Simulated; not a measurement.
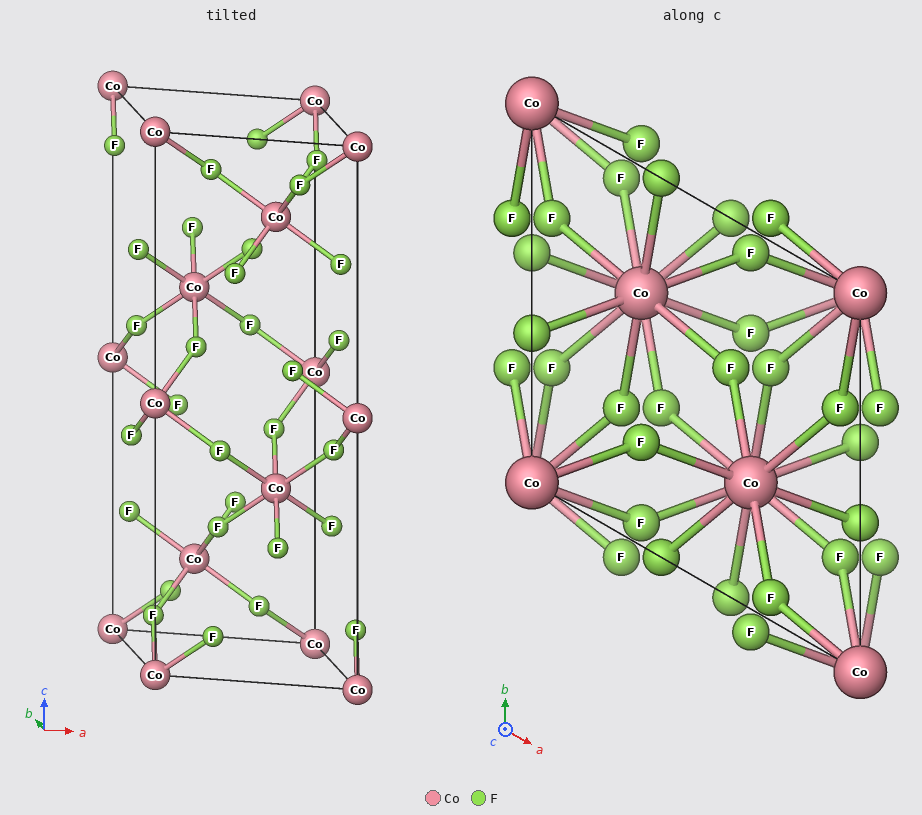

Structure drawing (ball-and-stick), viewed slightly off an axis and along the c axis. Thin lines show the conventional unit cell, with boundary atoms drawn in all their periodic places. Cell: a = 5.09 Å, b = 5.09 Å, c = 13.27 Å, α = 90.00°, β = 90.00°, γ = 120.00°.

Note that this is a generated cell, made by putting these elements into a known structure type (the compound may or may not exist in this form), and that it hasn't been relaxed. An electronic-structure calculation with the program was run on it.

### State composition, symmetry and coordination.

The stoichiometry is CoF₃. The atoms follow space group R-3c (No. 167); the Bravais lattice is rhombohedral (trigonal R). Counting shared atoms by their share gives 6 Co, 18 F, or 24 atoms. Co sits among six F in an octahedral arrangement at about 1.9 Å. F is linked to two Co in a bent arrangement at about 1.9 Å. The bonds build a three-dimensional framework.

The calculation used DFT, PAW plane waves, PBE+U, with a basis cut at 420 eV, k-points about 0.25 Å⁻¹ apart, Gaussian smearing of 0.01 eV, U_eff = 3.12 eV on Co d, no spin polarisation (a spin-restricted run, not always the ground state).

### Is it conducting or gapped at this level?

A semiconductor at this level, with a gap of 1.49 eV on the k-mesh.

### List the Bader charges.

Co +1.72 e; F -0.57 e.

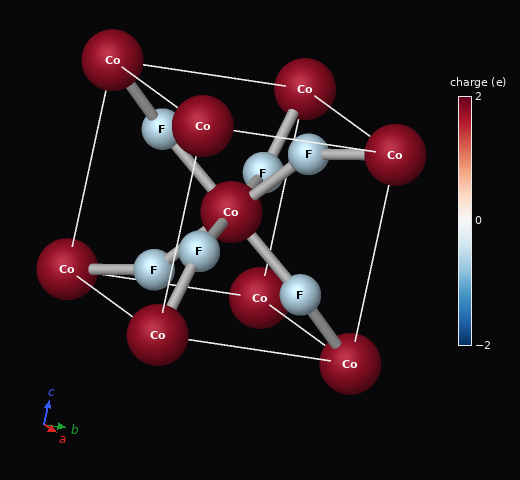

The atoms coloured by those charges. The run's cell of 8 atoms is drawn, so axes and origin can differ from the first picture.

### Is this the optimised geometry for these settings?

No. The largest force is 0.08 eV/Å, on F. The pressure is -9.0 GPa, so the cell would contract.

Time and hardware: the run behind this (8 atoms in its input) took 47 s of wall time on one thread (processor not recorded). The program was a development build.
